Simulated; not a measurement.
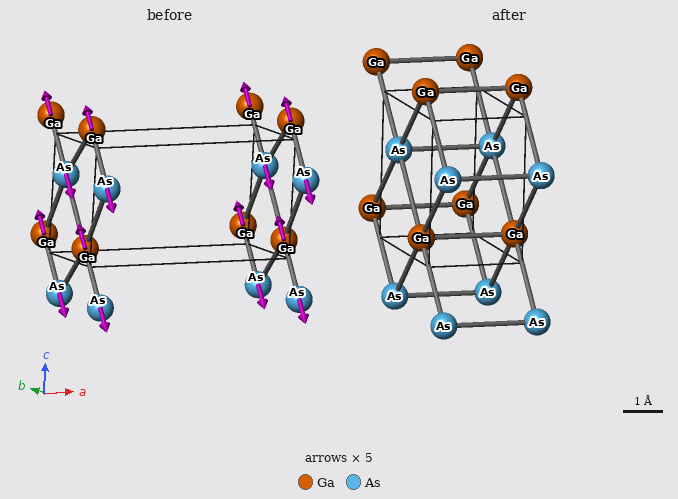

The structure of solid GaAs (a generated structure, set up in Amm2) before (left) and after (right) a relaxation, at one scale. The purple arrows give the displacements (the part carried along by the change of the cell is left out), magnified 5 times.

A ball-and-stick model of the cell of the calculation, seen slightly off an axis.

The run lets cell and atoms move.

All numbers below come from Kohn-Sham DFT of a periodic cell, PBE with D3(BJ), built-in PAW.

Input
```yaml
crystal:
  lattice:
    - [5.45632772, 0.0, 0.0]
    - [0.0, 2.45425787, 2.07716247]
    - [0.0, -2.45425787, 2.07716247]
  atoms:
    - { symbol: Ga, position: [0.0, 0.13800646, 0.13800646] }
    - { symbol: As, position: [0.0, 0.69429999, 0.69429999] }
hamiltonian:
  xc: pbe
  pseudopotentials: { kind: paw }
  dispersion: d3bj
kpoints:
  mp_grid: { grid: [5, 8, 8] }
scf:
  occupations: { method: fermi_dirac, width: 0.05 }
output:
  forces: true
  stress: true
  eigenvalues: true
  write_density: true
  write_potential: true
  elf: true
  volumetric_format: npy
relax:
  f_tol: 0.01
  max_steps: 40
  cell: { stress_tol: 0.05 }
```

Launched with:
```bash
dft run input.yaml --threads 2 --pin off --max-ram 5632MiB --backend cpu --events-out ev --progress --plain --runs-dir out
```

**What changed between the two?**

The energy falls by 4.246 eV per cell of the calculation in 24 accepted moves (28 points after the start). The largest force component goes from 12 to under 0.0001 eV/Å. The pressure goes from 36.67 to 0.00 GPa. The line search rejected the trial steps at points 14, 18 of the run, counted from 0. At 2 points the geometry stayed and the basis and grid were re-selected for the new cell (energy shift of 76.9 meV per cell of the calculation at most each time). The largest moves relative to the cell, 0.15 Å, are those of Ga and As atoms. By element the largest moves are Ga 0.15 Å, As 0.15 Å. The drawn cell changes as follows: a 5.456 → 2.555 Å (−53.2 %), b = c 3.215 → 3.872 Å (+20.4 %), α 99.5° → 90.0°; the volume changes by −31.1 %. Among the contacts that change: Ga–Ga 5.456 → 2.555 Å, As–As 5.456 → 2.555 Å, As–Ga 1.843 → 2.738 Å, As–As 3.215 → 3.872 Å. Bond angles that change, for instance: As–Ga–As 169.1° → 180.0°, Ga–As–Ga 169.1° → 180.0°, As–Ga–As 95.4° → 90.0°. The space group (tolerance 0.01 Å) goes from Amm2 (No. 38) to P4/mmm (No. 123). Cost: 3.1 min on 2 threads of Intel(R) Xeon(R) Processor @ 2.70GHz, with other jobs on the host, peak memory 0.45 GiB.
